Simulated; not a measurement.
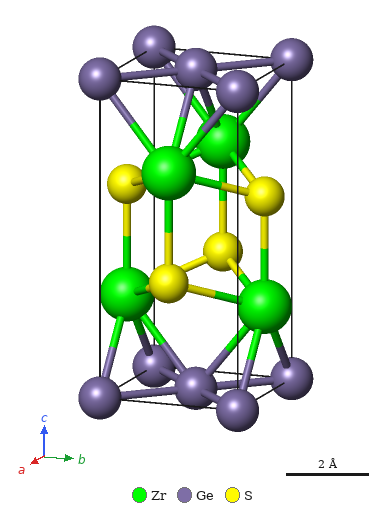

View slightly off an axis, drawn as a ball-and-stick model. The frame is the conventional unit cell; atoms at its boundary are shown with their periodic copies.

ZrGeS, PbFCl type, space group P4/nmm (No. 129), a = 3.649 Å, b = 3.649 Å, c = 8.089 Å, α = 90.00°, β = 90.00°, γ = 90.00°. The starting point was a structure type known for this compound. Earlier steps of the study, as a rule a relaxation of our own, may have changed the cell and positions, so they can lie some per cent off the listed ones. A calculation with the program used it as input.

This one geometry was computed with an electronic-structure code (DFT, plane waves, PAW) at four levels of theory: PBE with spin-orbit coupling, r2SCAN, PBEsol and LDA.

> Which level gives the highest pressure at this volume, and what does that say about its equilibrium volume?

Highest: PBE with spin-orbit coupling (0.0 GPa), which points to the largest equilibrium volume. Lowest, with the smallest volume: LDA (-7.3 GPa). Levels within 0.5 GPa of each other can't be told apart.

> How does the band gap change with the level of theory?

All levels give a metal.

> Collect the results in a table.

| level | cutoff (eV) | k-mesh of the run's cell | gap (eV) | pressure (GPa) |
| --- | --- | --- | --- | --- |
| PBE with spin-orbit coupling | 420 | 8×8×4 | metal | 0.0 |
| r2SCAN | 500 | 8×8×4 | metal | -1.0 |
| PBEsol | 420 | 8×8×4 | metal | -4.7 |
| LDA | 420 | 8×8×4 | metal | -7.3 |

Gaps are taken on the k-mesh, the band path or extra points of each run.

Wall times with 6 atoms in the input: LDA single point, 4.2 s; PBEsol single point, 4.4 s; r2SCAN single point, 10 s; PBE single point with spin-orbit coupling, 39 s. They ran on 4 threads of Arm Neoverse V1. Launch command: `dft run input.yaml --threads 4 --pin off --max-ram 7168MiB --backend cpu --events-out ev --progress --plain --runs-dir out`. This isn't a like-for-like benchmark. The hosts were shared, so the times are rough. The program was a development build.
